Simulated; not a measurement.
Structure data:

```
Hg Te
1.0
     4.55872    0.00000    0.00000
     0.00000    4.55872    0.00000
     0.00000    0.00000    6.25359
Hg Te
2 2
Direct
  0.00000 0.00000 0.00000
  0.50000 0.50000 0.50000
  0.00000 0.50000 0.25000
  0.50000 0.00000 0.75000
```

Q: Say what kind of structure these coordinates give.

A: This is HgTe. Space group: I-4m2 (No. 119). Lattice: body-centred tetragonal. Atoms per cell: 4 (2 Hg, 2 Te). The polyhedra are HgTe4 tetrahedra; they share corners. Around each Hg lie four Te in a tetrahedral arrangement at 2.76 Å. About every Te there are four Hg in a tetrahedral arrangement at 2.76 Å. The bonds build a three-dimensional framework.

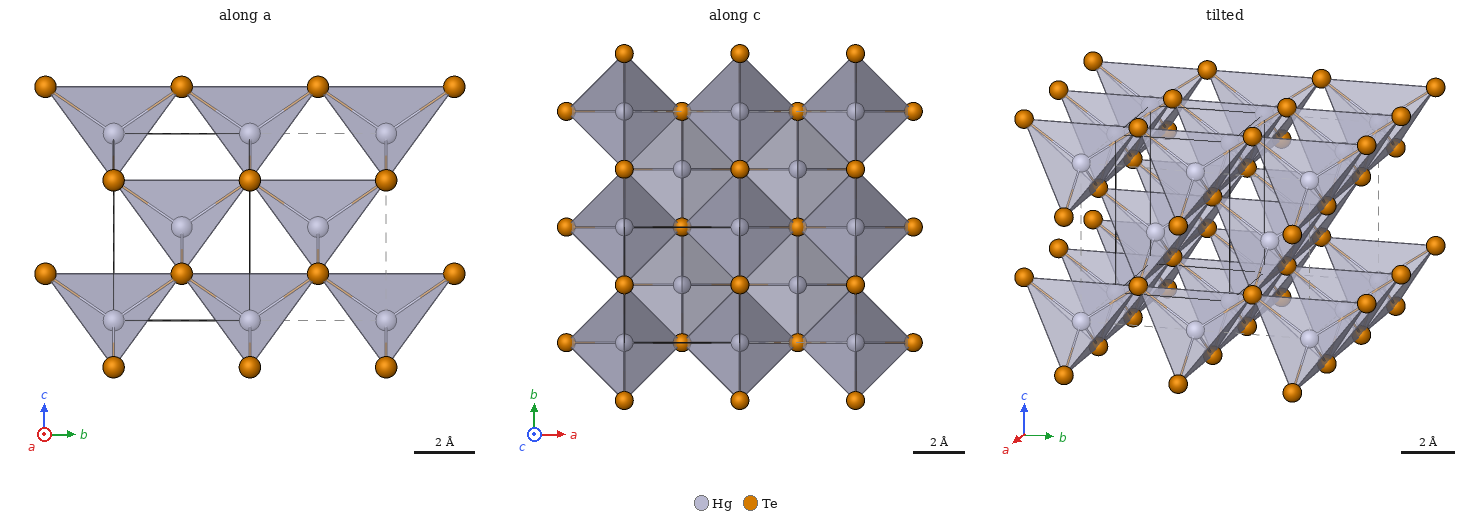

The image is a polyhedral drawing of a crystal, viewed along the a axis, along the c axis and slightly off an axis. A 2×2×1 array of cells is drawn; the conventional unit cell has the solid edges. A few atoms beyond the faces are included.

The structure comes from a structure as deposited in the Crystallography Open Database. The cell was then strained or its atoms displaced on purpose. The atoms were relaxed in a fixed cell with DFT, PBE, plane-wave PAW, scalar-relativistic.

At this level of theory the cell isn't at rest (compressed, at 6 GPa), so its distances can differ from those at equilibrium, the more so the softer the solid.

Cost: the run behind this (2 atoms in its input) took 21 s of wall time on one thread of AMD EPYC 9R14 (Zen 4), with a peak memory of 0.67 GiB. The command was `dft run input.yaml --threads 1 --pin off --max-ram 3072MiB --backend cpu --events-out ev --progress --plain --runs-dir out`. The host was shared with other jobs. The program was a development build.
